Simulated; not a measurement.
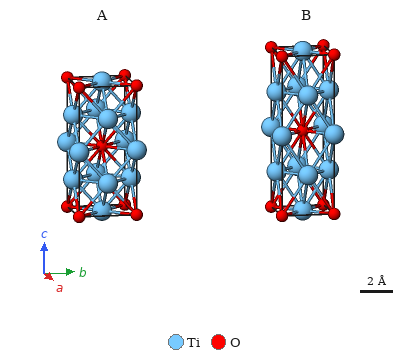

Two geometries of crystalline Ti₃O (built on the TiAl3 (D0_22)_139 type), drawn at one scale. One is the start of a relaxation, the other its converged end. Style: ball-and-stick. Shown: the conventional cell (2 times the calculation's cell), slightly off an axis. Lengths and directions refer to the drawn axes.

Level of theory: DFT PBE, scalar-relativistic, plane waves, PAW. (plane-wave cutoff 420 eV; k-point mesh 18 × 18 × 18; occupations gaussian; smearing width 0.1 eV; no spin polarisation; cell and atoms relaxed; force threshold 0.01 eV/Å; at most 80 steps)

**Which of the two is the end point?**

Structure B is the relaxed one. Case: TiAl3 (D0_22) type (I4/mmm, No. 139). After 10 accepted moves (14 points after the start) the energy has fallen by 55.0 meV per atom. All forces vanish by symmetry, so only the cell relaxes. The pressure goes from 1.52 to 0.01 GPa. The line search rejected the trial step at point 5 of the run, counted from 0. The SCF was repeated 3 times at an unchanged geometry on a basis and grid sized afresh for the cell, which shifted the energy by 13.1 meV per atom at most. No atom moves by more than 0.005 Å relative to the cell. Cell: a = b 3.689 → 3.342 Å (−9.4 %), c 8.240 → 10.165 Å (+23.4 %). Volume +1.2 %. Some distances before and after: Ti–Ti 2.765 → 3.041 Å, O–Ti 2.765 → 3.041 Å, Ti–Ti 2.609 → 2.363 Å, O–Ti 2.609 → 2.363 Å. The space group stays I4/mmm (No. 139).

Run time: the PBE cell relaxation behind this (4 atoms in its input) took 21 min of wall time on one thread of Arm Neoverse N1, with a peak memory of 0.83 GiB. Command: `dft run input.yaml --threads 1 --pin off --max-ram 2560MiB --backend cpu --events-out ev --progress --plain --runs-dir out`. The host was shared, so the time is rough. The program was a development build.
